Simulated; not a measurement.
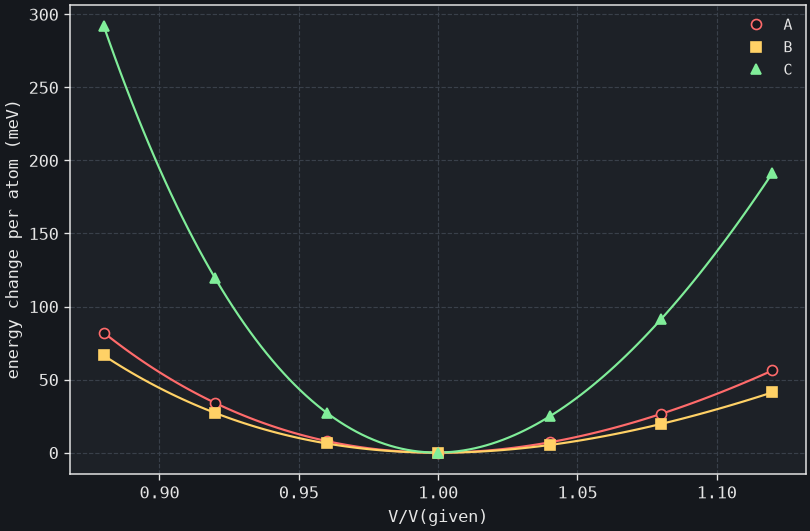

The picture above shows the energy change per atom against V/V(given), with one curve for each element, for B, Pb and Re (all in space group P6/mmm (No. 191)). The labels are replaced by letters.

Method: plane-wave DFT, scalar-relativistic PAW made under PBE with cores redone for the functional, no dispersion; the given relaxed cell is scaled uniformly, energy at zero smearing counts from the unscaled cell, pressure at the given Fermi-Dirac smearing is positive in compression. Level: revPBE, no spin polarisation.

- wave cutoff: 420 eV
- smearing width: 0.1 eV

### Which letter stands for which compound?

A: B; B: Pb; C: Re.

Timing: 21 timed runs behind this (revPBE equation of state) needed 0.75 to 4.5 s of wall time each (median 2.1 s), on 2 threads of Arm Neoverse V2 (where recorded). Some shared hosts; development build.
